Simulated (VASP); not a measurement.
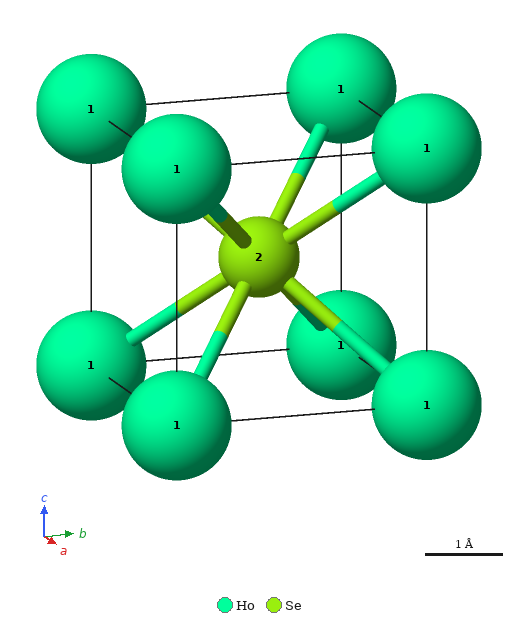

Figure 1. The starting structure (ball-and-stick view of the cell of the calculation, seen slightly off an axis; atoms are numbered from 1 in the order of the input).

**HoSe: geometry relaxation (part 1 of 4)**

The run: geometry relaxation of HoSe (Pm-3m, 2 atoms in the cell). Method and program: Kohn-Sham DFT of a periodic cell, revPBE, VASP PAW PBE potentials, recommended, spin-polarised (VASP 6.6.1).

The structure was built on a prototype by a generator; it need not be a known phase. It belongs to a series of runs on one base structure; here: dispersion = none.

OSZICAR:
```
N       E                     dE             d eps       ncg     rms          rms(c)
DAV:   1     0.156994869597E+03    0.15699E+03   -0.11317E+04  1931   0.810E+03
DAV:   2     0.137189434038E+02   -0.14328E+03   -0.13459E+03  1901   0.523E+02
DAV:   3    -0.882213582823E+01   -0.22541E+02   -0.21675E+02  2141   0.146E+02
DAV:   4    -0.112313651778E+02   -0.24092E+01   -0.23621E+01  2929   0.355E+01
DAV:   5    -0.113851081697E+02   -0.15374E+00   -0.15331E+00  2736   0.104E+01    0.282E+01
DAV:   6    -0.132738570763E+02   -0.18887E+01   -0.10895E+01  2021   0.114E+02    0.438E+01
DAV:   7    -0.117589975459E+02    0.15149E+01   -0.83241E+00  1894   0.108E+02    0.175E+01
DAV:   8    -0.118277260352E+02   -0.68728E-01   -0.12884E+00  2609   0.191E+01    0.103E+01
DAV:   9    -0.122756525633E+02   -0.44793E+00   -0.16564E+00  2542   0.176E+01    0.716E+00
DAV:  10    -0.123886530248E+02   -0.11300E+00   -0.21286E-01  2439   0.173E+01    0.401E+00
DAV:  11    -0.123857293189E+02    0.29237E-02   -0.27144E-02  2446   0.465E+00    0.370E+00
DAV:  12    -0.124010434665E+02   -0.15314E-01   -0.11566E-02  2408   0.536E+00    0.241E+00
DAV:  13    -0.124007009862E+02    0.34248E-03   -0.30166E-02  2121   0.470E+00    0.117E+00
DAV:  14    -0.124009189116E+02   -0.21793E-03   -0.16074E-03  2888   0.813E-01    0.953E-01
DAV:  15    -0.124006497020E+02    0.26921E-03   -0.16268E-04  2882   0.278E-01    0.839E-01
DAV:  16    -0.124002138404E+02    0.43586E-03   -0.38083E-04  2510   0.112E+00    0.485E-01
DAV:  17    -0.124002366474E+02   -0.22807E-04   -0.24373E-04  2503   0.262E-01    0.223E-01
DAV:  18    -0.124002824589E+02   -0.45811E-04   -0.19448E-05  2578   0.119E-01    0.168E-01
DAV:  19    -0.124003172371E+02   -0.34778E-04   -0.11174E-05  2141   0.171E-01    0.129E-01
DAV:  20    -0.124003210341E+02   -0.37970E-05   -0.32508E-06  1720   0.814E-02    0.107E-01
DAV:  21    -0.124003243465E+02   -0.33124E-05   -0.10422E-05  2244   0.964E-02    0.471E-02
DAV:  22    -0.124003254426E+02   -0.10960E-05   -0.11132E-06  1130   0.405E-02    0.311E-02
DAV:  23    -0.124003255491E+02   -0.10649E-06   -0.85264E-07  1150   0.179E-02
   1 F= -.12400326E+02 E0= -.12385117E+02  d E =-.124003E+02  mag=     3.3574
       N       E                     dE             d eps       ncg     rms          rms(c)
DAV:   1    -0.935584649773E+02   -0.81158E+02   -0.28648E+02  2025   0.680E+02    0.570E+02
DAV:   2    -0.219908094911E+03   -0.12635E+03   -0.29264E+03  2846   0.364E+02    0.235E+02
DAV:   3    -0.145521244295E+03    0.74387E+02   -0.50507E+03  1857   0.396E+02    0.718E+02
DAV:   4    -0.147560004978E+03   -0.20388E+01   -0.35405E+02  2312   0.250E+02    0.961E+02
DAV:   5    -0.113414110919E+03    0.34146E+02   -0.88874E+01  2157   0.580E+01    0.782E+02
DAV:   6    -0.842570322143E+02    0.29157E+02   -0.15490E+01  2217   0.295E+01    0.578E+02
DAV:   7    -0.488921365132E+02    0.35365E+02   -0.18070E+01  2650   0.680E+01    0.132E+02
DAV:   8    -0.206468272892E+02    0.28245E+02   -0.23504E+01  2369   0.722E+01    0.141E+02
DAV:   9    -0.197205946526E+02    0.92623E+00   -0.21584E+00  2585   0.153E+01    0.164E+02
DAV:  10    -0.191816753044E+02    0.53892E+00   -0.39222E-01  2742   0.687E+00    0.184E+02
DAV:  11    -0.180812790152E+02    0.11004E+01   -0.16484E-01  2238   0.128E+01    0.194E+02
DAV:  12    -0.179300599178E+02    0.15122E+00   -0.19922E+00  2393   0.270E+01    0.179E+02
DAV:  13    -0.181201359154E+02   -0.19008E+00   -0.79044E-02  2262   0.390E+00    0.192E+02
DAV:  14    -0.229092412990E+02   -0.47891E+01   -0.64694E+00  2109   0.477E+01    0.226E+02
DAV:  15    -0.257092408696E+02   -0.28000E+01   -0.10466E+00  2328   0.219E+01    0.210E+02
DAV:  16    -0.231434881784E+02    0.25658E+01   -0.64635E-01  2366   0.305E+01    0.203E+02
DAV:  17    -0.160084606658E+02    0.71350E+01   -0.27836E+01  2326   0.680E+01    0.110E+02
DAV:  18    -0.134410073152E+02    0.25675E+01   -0.34237E+00  2684   0.286E+01    0.687E+01
DAV:  19    -0.123401531352E+02    0.11009E+01   -0.12977E+00  2162   0.534E+01    0.444E+01
DAV:  20    -0.124521124817E+02   -0.11196E+00   -0.22478E-01  2700   0.146E+01    0.515E+01
DAV:  21    -0.141143884131E+02   -0.16623E+01   -0.79985E+00  2092   0.917E+01    0.726E+01
DAV:  22    -0.128053461631E+02    0.13090E+01   -0.42868E+00  2019   0.409E+01    0.682E+01
DAV:  23    -0.138067271306E+02   -0.10014E+01   -0.10409E+00  2268   0.230E+01    0.580E+01
DAV:  24    -0.225997712254E+02   -0.87930E+01   -0.44856E+01  2501   0.130E+02    0.659E+01
DAV:  25    -0.250833464005E+02   -0.24836E+01   -0.52259E+00  2732   0.233E+01    0.593E+01
DAV:  26    -0.240518957012E+02    0.10315E+01   -0.47373E-01  2841   0.118E+01    0.606E+01
DAV:  27    -0.237992074129E+02    0.25269E+00   -0.53801E-02  2779   0.299E+00    0.610E+01
DAV:  28    -0.198628683650E+02    0.39363E+01   -0.75460E-01  2216   0.324E+01    0.539E+01
DAV:  29    -0.140421632819E+02    0.58207E+01   -0.59806E+00  2449   0.683E+01    0.302E+01
DAV:  30    -0.134202516408E+02    0.62191E+00   -0.15486E+00  2840   0.110E+01    0.332E+01
DAV:  31    -0.134128070218E+02    0.74446E-02   -0.11457E-01  2795   0.233E+00    0.263E+01
DAV:  32    -0.131136516122E+02    0.29916E+00   -0.35740E-01  2175   0.758E+00    0.213E+01
DAV:  33    -0.134192120946E+02   -0.30556E+00   -0.17844E-01  2383   0.647E+00    0.278E+01
DAV:  34    -0.138097585534E+02   -0.39055E+00   -0.20120E-01  2439   0.786E+00    0.460E+01
DAV:  35    -0.142337819494E+02   -0.42402E+00   -0.13746E-01  2065   0.951E+00    0.487E+01
DAV:  36    -0.144001415336E+02   -0.16636E+00   -0.41827E-02  2562   0.295E+00    0.530E+01
DAV:  37    -0.142295286633E+02    0.17061E+00   -0.62072E-02  2167   0.407E+00    0.352E+01
DAV:  38    -0.145057248551E+02   -0.27620E+00   -0.90408E-02  2215   0.696E+00    0.220E+01
DAV:  39    -0.143341702808E+02    0.17155E+00   -0.61407E-02  2550   0.255E+00    0.231E+01
DAV:  40    -0.142228159118E+02    0.11135E+00   -0.12230E-02  2151   0.143E+00    0.245E+01
DAV:  41    -0.139315822899E+02    0.29123E+00   -0.51068E-02  2373   0.458E+00    0.234E+01
DAV:  42    -0.135768190150E+02    0.35476E+00   -0.96722E-02  2601   0.659E+00    0.247E+01
DAV:  43    -0.135317909032E+02    0.45028E-01   -0.22661E-02  2847   0.112E+00    0.247E+01
DAV:  44    -0.135747160745E+02   -0.42925E-01   -0.46482E-03  2545   0.149E+00    0.241E+01
DAV:  45    -0.135247676715E+02    0.49948E-01   -0.63048E-03  2199   0.238E+00    0.245E+01
DAV:  46    -0.132545784454E+02    0.27019E+00   -0.60916E-02  2322   0.713E+00    0.238E+01
DAV:  47    -0.129600091512E+02    0.29457E+00   -0.12823E-01  2529   0.760E+00    0.168E+01
DAV:  48    -0.126536515180E+02    0.30636E+00   -0.26173E-01  2579   0.128E+01    0.137E+01
DAV:  49    -0.126066112422E+02    0.47040E-01   -0.11296E-01  2914   0.382E+00    0.130E+01
DAV:  50    -0.125913105567E+02    0.15301E-01   -0.14077E-02  2758   0.235E+00    0.131E+01
DAV:  51    -0.126203349323E+02   -0.29024E-01   -0.11753E-02  2429   0.325E+00    0.124E+01
DAV:  52    -0.125289932328E+02    0.91342E-01   -0.57409E-02  2350   0.635E+00    0.847E+00
DAV:  53    -0.125501501376E+02   -0.21157E-01   -0.94470E-02  2558   0.102E+01    0.552E+00
DAV:  54    -0.125626187214E+02   -0.12469E-01   -0.31408E-02  2441   0.143E+00    0.479E+00
DAV:  55    -0.125654459195E+02   -0.28272E-02   -0.29171E-03  2545   0.797E-01    0.430E+00
DAV:  56    -0.125673390393E+02   -0.18931E-02   -0.28204E-03  2101   0.167E+00    0.358E+00
DAV:  57    -0.126350662376E+02   -0.67727E-01   -0.38057E-02  2388   0.765E+00    0.512E+00
DAV:  58    -0.126057026074E+02    0.29364E-01   -0.13903E-02  2505   0.384E+00    0.467E+00
DAV:  59    -0.126040675986E+02    0.16350E-02   -0.18772E-03  2846   0.466E-01    0.480E+00
DAV:  60    -0.126162890945E+02   -0.12221E-01   -0.17278E-03  2032   0.156E+00    0.516E+00
DAV:  61    -0.126362206166E+02   -0.19932E-01   -0.42629E-03  1934   0.271E+00    0.540E+00
DAV:  62    -0.126223956030E+02    0.13825E-01   -0.17658E-03  2130   0.203E+00    0.523E+00
DAV:  63    -0.125807123757E+02    0.41683E-01   -0.18652E-02  1909   0.616E+00    0.433E+00
DAV:  64    -0.125538871190E+02    0.26825E-01   -0.23142E-02  2185   0.536E+00    0.363E+00
DAV:  65    -0.125475785216E+02    0.63086E-02   -0.92840E-03  2871   0.220E+00    0.353E+00
DAV:  66    -0.125468897387E+02    0.68878E-03   -0.18415E-03  2663   0.343E-01    0.329E+00
DAV:  67    -0.125457377075E+02    0.11520E-02   -0.98206E-03  1867   0.191E+00    0.414E+00
DAV:  68    -0.125445651476E+02    0.11726E-02   -0.25154E-02  2116   0.482E+00    0.322E+00
DAV:  69    -0.125445525648E+02    0.12583E-04   -0.25134E-03  2375   0.517E-01    0.255E+00
DAV:  70    -0.125443421569E+02    0.21041E-03   -0.25041E-03  2253   0.771E-01    0.179E+00
DAV:  71    -0.125458687237E+02   -0.15266E-02   -0.70207E-04  2382   0.919E-01    0.138E+00
DAV:  72    -0.125446254059E+02    0.12433E-02   -0.35568E-03  2082   0.133E+00    0.105E+00
DAV:  73    -0.125436495654E+02    0.97584E-03   -0.37501E-03  2299   0.165E+00    0.959E-01
DAV:  74    -0.125436690322E+02   -0.19467E-04   -0.33096E-04  2624   0.214E-01    0.841E-01
DAV:  75    -0.125436355940E+02    0.33438E-04   -0.10946E-04  2312   0.188E-01    0.726E-01
DAV:  76    -0.125437092779E+02   -0.73684E-04   -0.95113E-05  1807   0.290E-01    0.743E-01
DAV:  77    -0.125435646502E+02    0.14463E-03   -0.16076E-04  2128   0.258E-01    0.709E-01
DAV:  78    -0.125435789935E+02   -0.14343E-04   -0.68703E-05  2046   0.285E-01    0.725E-01
DAV:  79    -0.125435635017E+02    0.15492E-04   -0.24574E-05  2092   0.145E-01    0.752E-01
DAV:  80    -0.125435649565E+02   -0.14548E-05   -0.33480E-06  1435   0.624E-02    0.735E-01
DAV:  81    -0.125435750347E+02   -0.10078E-04   -0.72762E-06  1290   0.698E-02    0.734E-01
DAV:  82    -0.125436257601E+02   -0.50725E-04   -0.73021E-04  2140   0.795E-01    0.887E-01
DAV:  83    -0.125435931231E+02    0.32637E-04   -0.41173E-05  2619   0.747E-02    0.837E-01
DAV:  84    -0.125435863512E+02    0.67719E-05   -0.15540E-05  2489   0.929E-02    0.796E-01
DAV:  85    -0.125435026116E+02    0.83740E-04   -0.38546E-05  2164   0.529E-02    0.728E-01
DAV:  86    -0.125434178580E+02    0.84754E-04   -0.10467E-03  1907   0.115E+00    0.459E-01
DAV:  87    -0.125432492924E+02    0.16857E-03   -0.60819E-04  2553   0.441E-01    0.302E-01
DAV:  88    -0.125432416486E+02    0.76438E-05   -0.11745E-04  2270   0.891E-02    0.276E-01
DAV:  89    -0.125432475781E+02   -0.59295E-05   -0.11956E-05  2501   0.654E-02    0.228E-01
DAV:  90    -0.125432459381E+02    0.16400E-05   -0.11308E-05  1836   0.114E-01    0.116E-01
DAV:  91    -0.125433096144E+02   -0.63676E-04   -0.13735E-04  1685   0.821E-02    0.553E-02
DAV:  92    -0.125433652578E+02   -0.55643E-04   -0.24796E-04  1943   0.171E-01    0.682E-02
DAV:  93    -0.125433921493E+02   -0.26892E-04   -0.96259E-05  2237   0.905E-02    0.451E-02
DAV:  94    -0.125434179475E+02   -0.25798E-04   -0.90587E-05  1813   0.677E-02    0.463E-02
DAV:  95    -0.125434243585E+02   -0.64110E-05   -0.34006E-05  2399   0.655E-02    0.349E-02
DAV:  96    -0.125434292186E+02   -0.48601E-05   -0.32397E-05  1979   0.108E-01    0.239E-02
DAV:  97    -0.125434385210E+02   -0.93024E-05   -0.12851E-04  1880   0.112E-01    0.146E-02
DAV:  98    -0.125434403880E+02   -0.18670E-05   -0.14554E-05  2580   0.378E-02    0.173E-02
DAV:  99    -0.125434413265E+02   -0.93848E-06   -0.83924E-06  1813   0.328E-02
   2 F= -.12543441E+02 E0= -.12505001E+02  d E =-.143116E+00  mag=    -3.5171
       N       E                     dE             d eps       ncg     rms          rms(c)
DAV:   1    -0.410004752520E+02   -0.28457E+02   -0.16988E+02  2346   0.258E+02    0.831E+02
DAV:   2    -0.259206609888E+03   -0.21821E+03   -0.26005E+03  1835   0.167E+03    0.597E+03
DAV:   3    -0.320565086245E+03   -0.61358E+02   -0.13134E+02  2419   0.110E+02    0.874E+03
DAV:   4    -0.143015751528E+03    0.17755E+03   -0.11821E+02  2184   0.120E+02    0.342E+03
DAV:   5    -0.348463996713E+02    0.10817E+03   -0.14091E+02  2506   0.726E+01    0.133E+02
DAV:   6    -0.191202348535E+02    0.15726E+02   -0.36104E+02  2152   0.174E+02    0.148E+02
DAV:   7    -0.128542551155E+02    0.62660E+01   -0.17516E+02  2037   0.270E+02    0.898E+01
DAV:   8    -0.126147827527E+02    0.23947E+00   -0.10682E+01  2866   0.584E+01    0.218E+02
DAV:   9    -0.124645773204E+02    0.15021E+00   -0.22894E+00  2725   0.244E+01    0.209E+02
DAV:  10    -0.124547951473E+02    0.97822E-02   -0.35266E-01  2727   0.133E+01    0.170E+02
DAV:  11    -0.125918916467E+02   -0.13710E+00   -0.52699E-01  2505   0.144E+01    0.103E+02
DAV:  12    -0.125150072322E+02    0.76884E-01   -0.62793E-01  2467   0.218E+01    0.715E+01
DAV:  13    -0.125527147261E+02   -0.37707E-01   -0.11132E-01  2404   0.988E+00    0.671E+01
DAV:  14    -0.125931290847E+02   -0.40414E-01   -0.52372E-02  2381   0.441E+00    0.658E+01
DAV:  15    -0.125717987834E+02    0.21330E-01   -0.59045E-01  2240   0.151E+01    0.518E+01
DAV:  16    -0.126016838414E+02   -0.29885E-01   -0.31010E-02  2551   0.159E+00    0.497E+01
DAV:  17    -0.126015488726E+02    0.13497E-03   -0.30427E-03  2446   0.942E-01    0.505E+01
DAV:  18    -0.125933787328E+02    0.81701E-02   -0.47394E-02  1985   0.651E+00    0.408E+01
DAV:  19    -0.125818668768E+02    0.11512E-01   -0.24206E-02  2487   0.353E+00    0.335E+01
DAV:  20    -0.125750943053E+02    0.67726E-02   -0.51903E-02  2158   0.392E+00    0.245E+01
DAV:  21    -0.125757830948E+02   -0.68879E-03   -0.56693E-03  2523   0.475E-01    0.231E+01
DAV:  22    -0.125757844561E+02   -0.13613E-05   -0.86786E-03  1952   0.130E+00    0.203E+01
DAV:  23    -0.125773675873E+02   -0.15831E-02   -0.25451E-03  2210   0.142E+00    0.189E+01
DAV:  24    -0.125772619602E+02    0.10563E-03   -0.28860E-03  1985   0.621E-01    0.155E+01
DAV:  25    -0.125777885292E+02   -0.52657E-03   -0.70994E-04  2159   0.266E-01    0.111E+01
DAV:  26    -0.125768011691E+02    0.98736E-03   -0.12257E-03  2139   0.104E+00    0.672E+00
DAV:  27    -0.125766121065E+02    0.18906E-03   -0.78350E-04  2668   0.619E-01    0.435E+00
DAV:  28    -0.125767706641E+02   -0.15856E-03   -0.18212E-04  2227   0.566E-01    0.285E+00
DAV:  29    -0.125767594239E+02    0.11240E-04   -0.65811E-05  2090   0.177E-01    0.727E-01
DAV:  30    -0.125767558147E+02    0.36093E-05   -0.18686E-04  2074   0.351E-01    0.446E-02
DAV:  31    -0.125767586167E+02   -0.28021E-05   -0.32160E-05  2633   0.125E-01    0.738E-02
DAV:  32    -0.125767582759E+02    0.34083E-06   -0.74136E-06  1787   0.661E-02
   3 F= -.12576758E+02 E0= -.12542483E+02  d E =-.176433E+00  mag=    -3.4950
       N       E                     dE             d eps       ncg     rms          rms(c)
DAV:   1    -0.142834037431E+02   -0.17066E+01   -0.91297E+00  1908   0.846E+01    0.332E+01
DAV:   2    -0.285780626281E+02   -0.14295E+02   -0.14412E+02  2052   0.373E+02    0.653E+01
DAV:   3    -0.137710176329E+02    0.14807E+02   -0.20476E+02  1619   0.286E+02    0.605E+01
DAV:   4    -0.144262821704E+02   -0.65526E+00   -0.29986E+00  2175   0.167E+01    0.453E+01
DAV:   5    -0.129440452396E+02    0.14822E+01   -0.61624E+00  2677   0.712E+01    0.209E+01
DAV:   6    -0.128916963466E+02    0.52349E-01   -0.46216E-01  2487   0.160E+01    0.109E+01
DAV:   7    -0.127337289788E+02    0.15797E+00   -0.22433E-01  2487   0.568E+00    0.910E+00
DAV:   8    -0.126554173940E+02    0.78312E-01   -0.87373E-02  2574   0.629E+00    0.588E+00
DAV:   9    -0.126198166509E+02    0.35601E-01   -0.24800E-02  2828   0.425E+00    0.502E+00
DAV:  10    -0.126133225725E+02    0.64941E-02   -0.52000E-03  2718   0.121E+00    0.415E+00
DAV:  11    -0.125907397441E+02    0.22583E-01   -0.25591E-02  2625   0.408E+00    0.264E+00
DAV:  12    -0.125807257763E+02    0.10014E-01   -0.23722E-02  2722   0.328E+00    0.201E+00
DAV:  13    -0.125813374258E+02   -0.61165E-03   -0.13689E-03  2483   0.374E-01    0.189E+00
```

Time and hardware: the revPBE cell relaxation behind this (2 atoms in its input) took 4.5 min on one MPI rank of Intel Xeon 6975P-C (Granite Rapids). Launch command: `mpirun -np 1 vasp_std > vasp.out`. The host was shared, so the time is rough.
